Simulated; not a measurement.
**Run report: HfSiO4, band-structure calculation (part 2 of 2)**

The same run, continued: HfSiO4 (F-43m, 6 atoms in the cell); DFT HSE06, scalar-relativistic, plane waves, PAW, no spin polarisation; cutoff 420 eV, 4×4×4 k-mesh, Gaussian smearing of 0.02 eV. The structure was made by a generator, so it may or may not be a known phase.

Geometry of the input (Å; fractional positions):
```
0.0000  4.1279  4.1279
4.1279  0.0000  4.1279
4.1279  4.1279  0.0000
Hf 0.0000  0.0000  0.0000
Si 0.7500  0.7500  0.7500
O  0.8642  0.8642  0.4075
O  0.8642  0.4075  0.8642
O  0.4075  0.8642  0.8642
O  0.8642  0.8642  0.8642
```

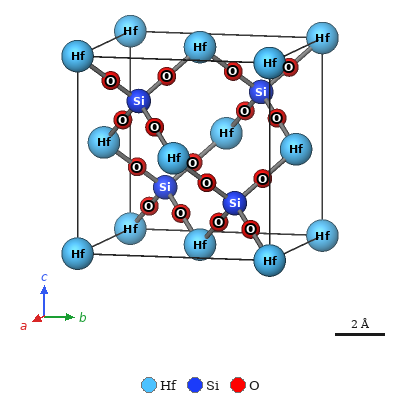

The structure as given in the input (ball-and-stick view of the cell 4 times as large as that of the calculation, set on its symmetry axes, seen slightly off an axis).

The program's output, continued:
```
SCF iter   1: F=—  HF=-18635.563588 eV  |F-HF|=—  |Δ(HF+E_count)|=         —  Δρ=7.27e-3  dr2=1.08e-1  ethr=2.08e-5  ⟨swp⟩=6.9  Hψ=1224  notcnv=0
preconditioner: auto → none  [insulator: Δε(μ)=6.376 eV  Ē_g=19.543 eV  σ=0.020 eV  W_gap=1.00  n_scr=26 (ndim 8)  ℏωp=22.6 eV  f_vac=0.441  D(μ)=0.00/eV (n_scr^D=0)]
SCF iter   2: F=—  HF=-18635.498045 eV  |F-HF|=—  |Δ(HF+E_count)|=   6.55e-2  Δρ=5.32e-3  dr2=2.73e-2  ethr=2.08e-5  ⟨swp⟩=5.0  Hψ=998  notcnv=0
SCF iter   3: F=—  HF=-18635.492617 eV  |F-HF|=—  |Δ(HF+E_count)|=   5.43e-3  Δρ=1.60e-3  dr2=5.60e-3  ethr=2.08e-5  ⟨swp⟩=3.6  Hψ=708  notcnv=0
SCF iter   4: F=—  HF=-18635.515007 eV  |F-HF|=—  |Δ(HF+E_count)|=   2.24e-2  Δρ=1.19e-3  dr2=1.90e-3  ethr=6.06e-6  ⟨swp⟩=4.4  Hψ=861  notcnv=0
SCF iter   5: F=—  HF=-18635.513748 eV  |F-HF|=—  |Δ(HF+E_count)|=   1.26e-3  Δρ=5.37e-4  dr2=4.27e-4  ethr=3.38e-6  ⟨swp⟩=3.0  Hψ=571  notcnv=0
iter 6 solved again at ethr=2.71e-8 eV; its pass at ethr=6.49e-7 eV (dr2=1.46e-5 eV) is discarded
SCF iter   6: F=—  HF=-18635.513486 eV  |F-HF|=—  |Δ(HF+E_count)|=   2.61e-4  Δρ=1.32e-4  dr2=2.72e-5  ethr=2.71e-8  ⟨swp⟩=3.0  Hψ=1114  notcnv=0
SCF iter   7: F=-18635.513670 eV  HF=-18635.513689 eV  |F-HF|=1.98e-5  |Δ(HF+E_count)|=   2.03e-4  Δρ=9.65e-5  dr2=7.08e-6  ethr=2.57e-8  ⟨swp⟩=4.5  Hψ=864  notcnv=0
SCF 2 stopped early in 7 iterations: F = -18635.513670 eV  dr2 = 7.08e-6
  Residual-converged pass: ⟨swp⟩=3.5  Hψ=693  notcnv=0  max |occ|·‖R‖ = 6.5e-6 eV (tolerance 6.7e-6 eV)  dr2=7.07e-6  dr2_onsite=7.10e-6  max |Δocc| = 0.0e0
  greatest PAW one-centre occupation: 1.002 electrons in one spin orbital (limit 2), on the Hf atom at site 0 (counted from 0), in its partial waves of l = 0
hybrid outer 1: dexx = +2.393e-2 eV, tail = 9.59e-4 eV
Exchange kernel: α = 0.2500, screened, ω = 0.2079 Å⁻¹, Wigner–Seitz truncation, v(0) = 1046.4910 eV·Å³, q-mesh 4×4×4, nearest image of the exchange supercell L = 23.35 Å, pair-density grid 24×24×24, without the augmentation charges, whose exchange is taken in its separable form by FFT convolution over the k-point mesh (sized by the pseudopotential files, 32×32×32 at the most), smooth part of the exact exchange by density-matrix convolution
Frozen-core exchange: fock
SCF iter   1: F=—  HF=-18635.513111 eV  |F-HF|=—  |Δ(HF+E_count)|=         —  Δρ=9.21e-5  dr2=1.44e-5  ethr=8.88e-6  ⟨swp⟩=2.6  Hψ=533  notcnv=0
preconditioner: auto → none  [insulator: Δε(μ)=6.266 eV  Ē_g=19.330 eV  σ=0.020 eV  W_gap=1.00  n_scr=26 (ndim 8)  ℏωp=22.6 eV  f_vac=0.447  D(μ)=0.00/eV (n_scr^D=0)]
SCF iter   2: F=—  HF=-18635.513116 eV  |F-HF|=—  |Δ(HF+E_count)|=   4.38e-6  Δρ=3.15e-5  dr2=7.08e-7  ethr=1.93e-8  ⟨swp⟩=4.0  Hψ=795  notcnv=0
SCF iter   3: F=—  HF=-18635.513118 eV  |F-HF|=—  |Δ(HF+E_count)|=   2.13e-6  Δρ=1.26e-5  dr2=2.31e-7  ethr=9.66e-10  ⟨swp⟩=4.5  Hψ=815  notcnv=0
SCF iter   4: F=—  HF=-18635.513118 eV  |F-HF|=—  |Δ(HF+E_count)|=   1.44e-7  Δρ=3.01e-6  dr2=2.42e-8  ethr=4.03e-10  ⟨swp⟩=3.1  Hψ=629  notcnv=0
SCF iter   5: F=—  HF=-18635.513118 eV  |F-HF|=—  |Δ(HF+E_count)|=   2.90e-8  Δρ=1.20e-6  dr2=4.98e-9  ethr=1.94e-11  ⟨swp⟩=4.0  Hψ=834  notcnv=0
SCF iter   6: F=-18635.513118 eV  HF=-18635.513118 eV  |F-HF|=4.64e-9  |Δ(HF+E_count)|=   4.72e-8  Δρ=1.37e-6  dr2=3.37e-9  ethr=1.76e-12 (applied; sched 1.28e-12)  ⟨swp⟩=5.4  Hψ=950  notcnv=0
SCF 3 converged in 6 iterations: F = -18635.513118 eV  dr2 = 3.37e-9
  Residual-converged pass: ⟨swp⟩=2.2  Hψ=440  notcnv=0  max |occ|·‖R‖ = 7.5e-7 eV (tolerance 7.7e-7 eV)  dr2=3.37e-9  dr2_onsite=2.91e-9  max |Δocc| = 0.0e0
hybrid outer 2: dexx = +2.383e-6 eV, tail = 1.36e-7 eV, Δε = 4.42e-3 eV (about 1.67e-4 eV left of the loop's levels), ΔF = 2.14e-3 eV/Å (tail 1.10e-3)
Exchange kernel: α = 0.2500, screened, ω = 0.2079 Å⁻¹, Wigner–Seitz truncation, v(0) = 1046.4910 eV·Å³, q-mesh 4×4×4, nearest image of the exchange supercell L = 23.35 Å, pair-density grid 24×24×24, without the augmentation charges, whose exchange is taken in its separable form by FFT convolution over the k-point mesh (sized by the pseudopotential files, 32×32×32 at the most), smooth part of the exact exchange by density-matrix convolution
Frozen-core exchange: fock
SCF iter   1: F=—  HF=-18635.513117 eV  |F-HF|=—  |Δ(HF+E_count)|=         —  Δρ=2.87e-6  dr2=3.71e-9  ethr=1.26e-9  ⟨swp⟩=6.0  Hψ=601  notcnv=0
preconditioner: auto → none  [insulator: Δε(μ)=6.268 eV  Ē_g=19.331 eV  σ=0.020 eV  W_gap=1.00  n_scr=26 (ndim 8)  ℏωp=22.6 eV  f_vac=0.447  D(μ)=0.00/eV (n_scr^D=0)]
SCF iter   2: F=-18635.513117 eV  HF=-18635.513117 eV  |F-HF|=1.38e-9  |Δ(HF+E_count)|=  3.35e-10  Δρ=1.11e-6  dr2=1.05e-9  ethr=6.57e-12  ⟨swp⟩=4.0  Hψ=773  notcnv=0
SCF 4 converged in 2 iterations: F = -18635.513117 eV  dr2 = 1.05e-9
  Residual-converged pass: ⟨swp⟩=2.2  Hψ=450  notcnv=0  max |occ|·‖R‖ = 1.8e-6 eV (tolerance 1.9e-6 eV)  dr2=1.05e-9  dr2_onsite=1.51e-9  max |Δocc| = 0.0e0
hybrid outer 3: dexx = +1.646e-9 eV, tail = 5.44e-9 eV, Δε = 1.20e-4 eV (about 3.94e-5 eV left of the loop's levels), ΔF = 8.56e-5 eV/Å (tail 1.89e-4)
NSCF: frozen V_eff on 26 k-points
WARN: The input density's exchange-correlation potential varies sharply where the density is thin. Do not read a vacuum level from v_tot or v_xc, or from such a field of the output density. On a cell that repeats whose density bears no net charge and no dipole along the vacuum's axis use v_es (v_loc + v_h of the components); under efield.dipole_correction with no amplitude use v_es + v_field, which holds any external_charges[].barrier, or the levels of the report's work_function block, which leave it out; under a non-zero efield.amplitude the vacuum is tilted and has no level; on a cell that repeats and bears such a dipole with no correction it is tilted too, and efield.dipole_correction with no amplitude gives each side of its ramp a level where efield: is served; in a cell that repeats whose density bears a net charge (total_charge, or a fill off its count) it is curved and has none; of a slab under crystal.periodic whose density bears no net charge use v_es, which has a level on each side, short of where the two are joined; of another it falls or rises all the way out and has none; of a slab beside external_charges read slab_vacuum_level instead, which it has where they leave it neutral. The grid or the basis barely resolves most such structure, and the values can differ between equally converged runs; as a rule a tighter scf.convergence.dr2_threshold does not remove it. Where the density itself ripples (under the LDA too) a higher basis.ecutwfc lessens it. The files hold the spikes' plane waves up to the density's cutoff. Files: v_tot and the like, and their columns of v_z.tsv (output.write_potential); v_xc and the like, and their columns of v_comp_z.tsv (output.write_potential_components); where files of the output density stand in their place, no point of their own thin density is over the threshold below, and this is of outcome.potential() and, of a run that writes arrays (npy), the arrays of these names. Measured: with its Gaussian average of σ = 0.25 Å subtracted twice, the exchange-correlation potential is over 0.1 eV at 1102 of the grid points where the equally averaged density (valence and model cores) is under 1e-3 e/Å³, and 3.00 eV at the most among them, at an averaged density of 3.8e-4 e/Å³. See output.write_potential in the manual, Limitations
hybrid SCF converged: 3 outer / 15 inner (+2 warm-up), last move |dexx| = 1.65e-9 eV, tail = 5.44e-9 eV
Stability not checked: this state was not tested for a lower state beside it, because the functional holds exact exchange (a hybrid, or Hartree-Fock), whose exchange loop this test does not read (fock_operator; see scf.lower_state_search)
Free energy (F): -18635.513117 eV
Frozen-core exchange: fock
Harris-Foulkes:  -18635.513117 eV  (|F-HF|=1.38e-9)
Internal energy: -18635.513117 eV  (E = F + TS)
E sigma→0 (E₀):  -18635.513117 eV
Fermi energy:    2.666239 eV
--- Per-component energies (eV) ---
  E_band       = -706.035100
  E_kinetic    = 1170.686729
  E_local      = -11974.072115  (includes V_loc(G=0)·N_el)
  E_nonlocal   = -1046.390835
  E_hartree    = 5332.669772
  E_xc         = -517.076955
  E_vxc        = -545.774191  (∫ρ·V_xc dr)
  E_exx        = -199.964237  (= α·E_x^exact, valence–valence)
  E_paw        = -7994.855517  (= ΣΔE_a)
  E_vpaw       = 1424.095416  (= ΣTr[D̂ρ^β])
  E_aug_tail   = 0.010032  (compensation charges beyond the density's cutoff)
  E_ewald      = -3407.506259
  E_core_change = 0.986266  (= ΣΔE_core)
  E_smearing   = -0.000000  (= −TS)
  E_closure    = 0.000001  (closes the sum)
  Σ components = -18635.513117   (vs F -18635.513117, Δ=-3.64e-12)
--- Forces (eV/Å), atoms counted from 1 ---
  atom   1  Hf    -0.00000000     0.00000000    -0.00000000
  atom   2  Si    -0.00000000     0.00000000     0.00000000
  atom   3  O      0.12508992     0.12508992    -0.12508992
  atom   4  O      0.12508992    -0.12508992     0.12508992
  atom   5  O     -0.12508992     0.12508992     0.12508992
  atom   6  O     -0.12508992    -0.12508992    -0.12508992
  max |Σ_I F_I| component: 5.55e-17 eV/Å
--- Stress (GPa, compression-positive) ---
       -2.450205      -0.000000      -0.000000
       -0.000000      -2.450205       0.000000
       -0.000000       0.000000      -2.450205
  P = ⅓ Tr σ = -2.4502 GPa (-24.502 kbar)
--- Band table (eV; the first three rows and the last of 8) ---
  k-point 0: bands = ["-62.8856", "-30.4758", "-30.4758", "-30.4758", "-19.8256", "-18.1468", "-18.1468", "-18.1468", "-12.7741", "-12.7209", "-12.7209", "-12.7209", "-12.7091", "-12.7091", "-12.7091", "-7.1687", "-4.3491", "-4.3491", "-4.3491", "-2.8803", "-2.8803", "-2.5638", "-2.5638", "-2.5638", "-0.4711", "-0.4711", "-0.4711", "5.8001", "7.8119", "7.8119", "8.9301", "8.9301", "8.9301"]
  k-point 1: bands = ["-62.8856", "-30.4774", "-30.4760", "-30.4760", "-19.7161", "-18.2904", "-18.1446", "-18.1446", "-12.7563", "-12.7212", "-12.7212", "-12.7209", "-12.7102", "-12.7095", "-12.7095", "-7.0240", "-4.6496", "-4.4495", "-4.4495", "-2.8090", "-2.8090", "-2.3724", "-2.3181", "-2.3181", "-0.7736", "-0.7736", "-0.4693", "6.4059", "7.8739", "7.8739", "8.2214", "9.0136", "9.0136"]
  k-point 2: bands = ["-62.8856", "-30.4790", "-30.4763", "-30.4763", "-19.5808", "-18.4590", "-18.1423", "-18.1423", "-12.7377", "-12.7216", "-12.7216", "-12.7209", "-12.7127", "-12.7098", "-12.7098", "-6.8567", "-4.9347", "-4.5328", "-4.5328", "-2.7969", "-2.7969", "-2.2159", "-1.8227", "-1.8227", "-1.2818", "-1.2818", "-0.4677", "7.2954", "7.9285", "7.9285", "8.0000", "8.6333", "9.1100"]
  k-point 7: bands = ["-62.8856", "-30.4795", "-30.4767", "-30.4767", "-19.4617", "-18.6052", "-18.1381", "-18.1379", "-12.7267", "-12.7221", "-12.7217", "-12.7214", "-12.7113", "-12.7110", "-12.7109", "-6.7404", "-4.8871", "-4.7580", "-4.7023", "-2.5747", "-2.3587", "-2.2733", "-2.0842", "-1.7648", "-1.2186", "-1.1530", "-0.9103", "7.5614", "7.6283", "8.1875", "8.5667", "8.8611", "9.2357"]
--- Löwdin populations: 6 sites ---
  site symbol       q [e]
     0     Hf     24.2684
     1     Si      2.1976
     2      O      6.7959
     3      O      6.7959
     4      O      6.7959
     5      O      6.7959
  spilling = 0.006487 (of n_electrons = 54.000000)
```

File populations.tsv:
```
# site	symbol	l	j	q
# orbitals = lowdin
# n_electrons = 54.000000
# spilling = 0.006487
0	Hf	0_5S	-	1.977377
0	Hf	0_6S	-	0.331545
0	Hf	1_5P	-	5.966829
0	Hf	2_5D	-	1.999287
0	Hf	3_4F	-	13.993385
1	Si	0_3S	-	0.693544
1	Si	1_3P	-	1.504096
2	O	0_2S	-	1.649346
2	O	1_2P	-	5.146560
3	O	0_2S	-	1.649346
3	O	1_2P	-	5.146560
4	O	0_2S	-	1.649346
4	O	1_2P	-	5.146560
5	O	0_2S	-	1.649346
5	O	1_2P	-	5.146560
```

Key numbers:

- outcome: converged
- space group (tolerance 0.01 Å): F-43m (216)
- electrons treated: 54
- free energy: −18635.5131 eV
- Fermi energy: 2.666 eV
- gap on the k-point mesh: 6.27 eV
- gap on the band path: 6.27 eV
- pressure: −2.45 GPa
- largest force (length of the vector): 0.217 eV/Å
- hardware: 1 thread of Intel Xeon @ 2.70GHz, 189 GiB of memory available, shared host
- wall time: 10 min
- peak memory: 1.9 GiB

The program warns: the exchange loop's threshold is looser than advised for the stress; the SCF threshold is looser than advised for the printed stress; the exchange-correlation potential is rough where the density is thin. Spin–orbit coupling is left out, which matters for Hf.
